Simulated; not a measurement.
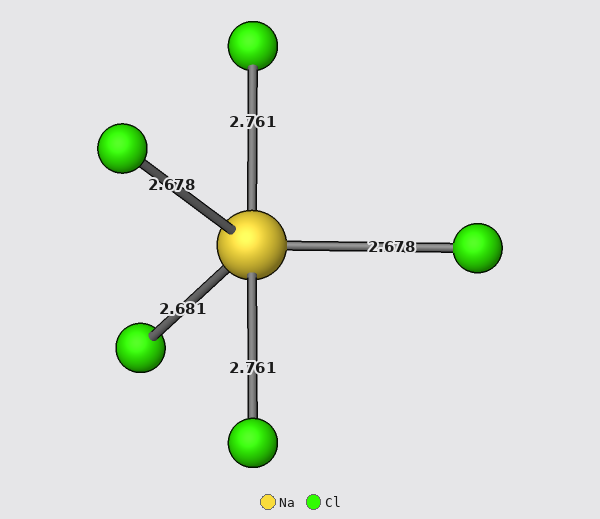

The surroundings of site Na1 (at 0.330, 0.750, 0.173) in NaCl in space group P2_1/m, with bond lengths in Å.

Source of the atomic positions: coordinates from a relaxation at fixed volume with DFT PBE+D3(BJ), scalar-relativistic, plane waves, PAW; the starting structure was generated, so it need not be a known form of this composition.

```yaml
crystal:
  lattice:
    - [4.53330, 0.00000, 0.00000]
    - [0.00000, 5.52088, 0.00000]
    - [-2.07226, 0.00000, 4.10045]
  atoms:
    - { symbol: Na, position: [0.33030, 0.75000, 0.17273] }
    - { symbol: Na, position: [0.66970, 0.25000, 0.82727] }
    - { symbol: Cl, position: [0.67134, 0.75000, 0.82411] }
    - { symbol: Cl, position: [0.32866, 0.25000, 0.17589] }
```

Bond valence s = exp((R0 − d)/b), R0 fitted to published crystal structures with b = 0.37 Å; R0 in Å: Na+–Cl 2.166.

Calculate the bond-valence sum of Na1 from the bonds drawn.

2 × 0.251 + 1 × 0.249 + 2 × 0.200 = 1.15 v.u., against a formal valence of 1: overbonded (bonds short for this ion) by 0.15.

And over the whole structure?

```json
{"site": "Na1", "x, y, z": "0.330, 0.750, 0.173", "formal valence": "+1", "bond-valence sum": "1.15", "difference": "0.15"}
{"site": "Cl1", "x, y, z": "0.671, 0.750, 0.824", "formal valence": "−1", "bond-valence sum": "1.15", "difference": "0.15"}
```

These sums include all anions within 5 Å. The global instability index (root mean square of the differences over all atoms) is 0.15 v.u.: moderate strain, common in real structures. Cells relaxed with PBE tend to have slightly long bonds, which would lower such sums; a cell held at other lengths needn't follow.

Time and hardware: the PBE+D3(BJ) fixed-volume relaxation behind this (4 atoms in its input) took 9.4 s of wall time on one thread of Intel Xeon Platinum 8488C (Sapphire Rapids), with a peak memory of 0.47 GiB. Launch command: `dft run input.yaml --threads 1 --pin off --max-ram 2048MiB --backend cpu --events-out ev --progress --plain --runs-dir out`. The host was shared, and the program was a development build.
